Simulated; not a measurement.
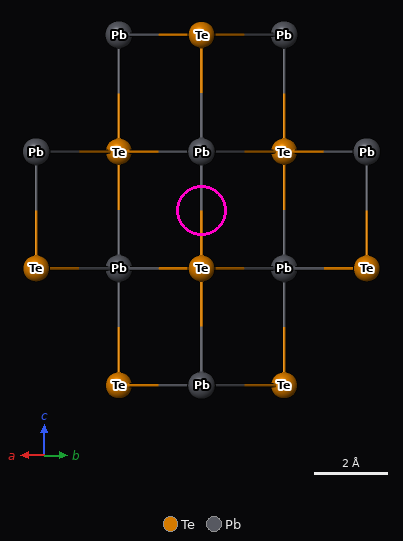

Perfect TePb. The picture is a ball-and-stick view of the atoms within 6.0 Å of one point, in a slice 5.0 Å thick across the line of sight, seen along [110].

These are results of an electronic-structure code, DFT, PBEsol, PAW, plane waves, not measurements. (plane-wave cutoff 420 eV; k-point mesh 1 × 1 × 1; mesh shifted by (0.25, 0.25, 0.25); no spin polarisation) Fermi-Dirac smearing of 0.01 eV. A uniform background neutralises the charged cell. The axes drawn are those of the host's conventional cell.

An extra lithium atom is put between the host's atoms (an interstitial) at the ringed place, in charge state +1. The supercell has 64 sites, and the atoms are relaxed at the host's cell.

How do the neighbours respond?

Answer. The Li atom starts with 4 Pb at 2.79 Å, 4 Te at 2.79 Å around its place and ends with 4 Te at 2.74 to 2.77 Å, 4 Pb at 3.04 to 3.06 Å. Of the host's atoms, a lead atom moves furthest from its site, by 0.28 Å.

The relaxed defect, seen from the same direction:

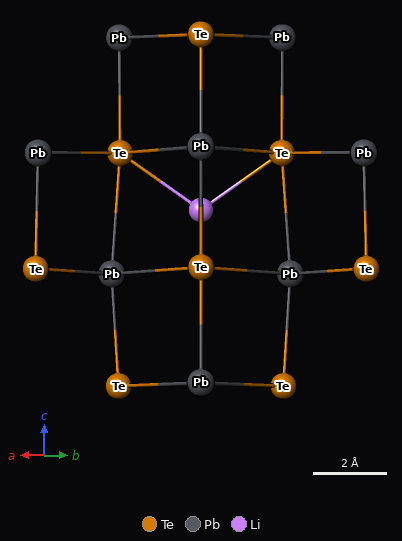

Limits of the set-up: the cell is charged, on a uniform background, and energies carry no finite-size correction.

Time and hardware: the PBEsol relaxation behind this (65 atoms in its input) needed 5.7 s (wall time) on one NVIDIA GB200 GPU, with 8 threads of Arm Neoverse V2. The command was `dft run in.yaml --threads 8 --pin off --max-ram 118750MiB --runs-dir r --events-out ev --progress --plain --backend cuda --devices 0, --max-vram 170GiB`. The machine was shared with other jobs. The program was a development build.
